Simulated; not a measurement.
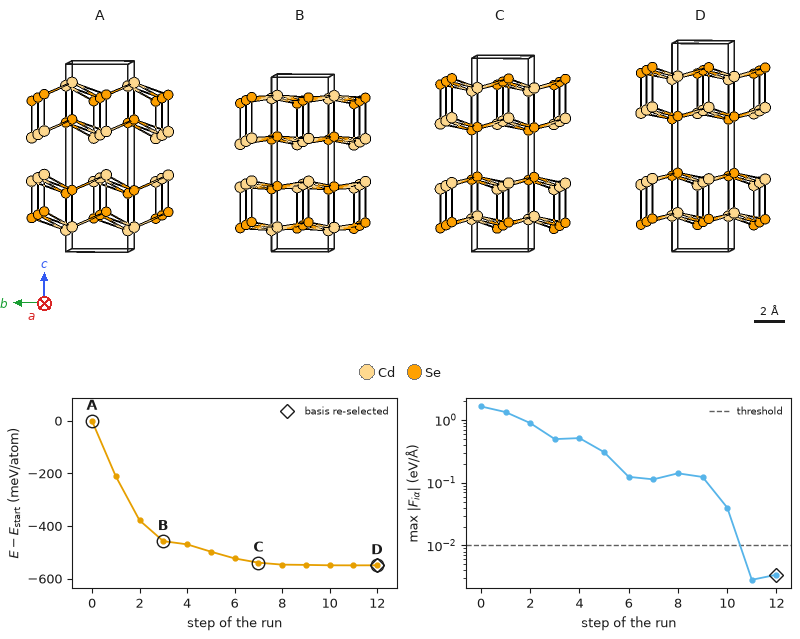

Frames of a relaxation of solid CdSe (built on the HgF-139 type type), marked on the history of the run. Style: ball-and-stick. Shown: the conventional cell (2 times the calculation's cell), from a free direction. Lengths and directions refer to the drawn axes.

Method: DFT, PBEsol, plane waves, PAW.

Input file:
```yaml
crystal:
  lattice:
    - [-2.12564967, 2.12564967, 6.41682503]
    - [2.12564967, -2.12564967, 6.41682503]
    - [2.12564967, 2.12564967, -6.41682503]
  atoms:
    - { symbol: Cd, position: [0.88451596, 0.88451596, 0.0] }
    - { symbol: Cd, position: [0.11548404, 0.11548404, 0.0] }
    - { symbol: Se, position: [0.6881518, 0.6881518, 0.0] }
    - { symbol: Se, position: [0.3118482, 0.3118482, 0.0] }
kpoints:
  mp_grid: { grid: [8, 8, 8] }
hamiltonian:
  xc: pbesol
scf:
  occupations: { method: fermi_dirac, width: 0.03 }
relax:
  f_tol: 0.01
  cell: {}
  max_steps: 120
output:
  write_density: true
  write_potential: true
  elf: true
  volumetric_format: npy
```

Launched with:
```bash
dft run input.yaml --threads 2 --pin off --max-ram 2211MiB --backend cpu --events-out ev --progress --plain --runs-dir out
```

> What happens along the run?

The largest moves relative to the cell, 0.80 Å, are those of Cd1 and Cd2. Cd2 goes along +c. Largest moves by element: Cd 0.80 Å, Se 0.74 Å. The volume changes by −8.3 %, with a = b 4.251 → 3.867 Å (−9.0 %), c 12.834 → 14.223 Å (+10.8 %). Near-neighbour distances that change, for instance: Cd1–Se4 3.147 → 2.782 Å, Cd1–Se3 2.520 → 2.733 Å. Bond angles that change, for instance: Cd1–Se3–Cd2 107.2° → 79.4°, Se3–Cd2–Se4 72.8° → 100.6°, Se3–Cd2–Se3 145.5° → 158.8°. The space group stays I4/mmm (No. 139). Over 11 accepted moves (12 points after the start) the energy falls by 549 meV per atom. The largest force component goes from 1.6 to 0.0034 eV/Å. The pressure goes from −3.62 to 0.03 GPa. The SCF was repeated once at an unchanged geometry on a basis and grid sized afresh for the cell, which shifted the energy by 0.2 meV per atom at most. Energy changes below include the shifts from bases selected anew. From step 0 to 3: Se atoms move most (0.54 Å), volume −21.9 %, energy −457 meV per atom. From step 3 to 7: Cd atoms move most (0.60 Å), volume +10.4 %, energy −81.8 meV per atom. From step 7 to 12: Se atoms move most (0.11 Å), volume +6.3 %, energy −10.0 meV per atom.

Limits of the set-up: without a dispersion correction the spacing of layers or molecules that only dispersion holds together is unreliable.

Cost: the PBEsol relaxation behind this (4 atoms in its input) took 1.8 min of wall time on 2 threads of Arm Neoverse V2, with a peak memory of 0.6 GiB. The host was shared, and the program was a development build.
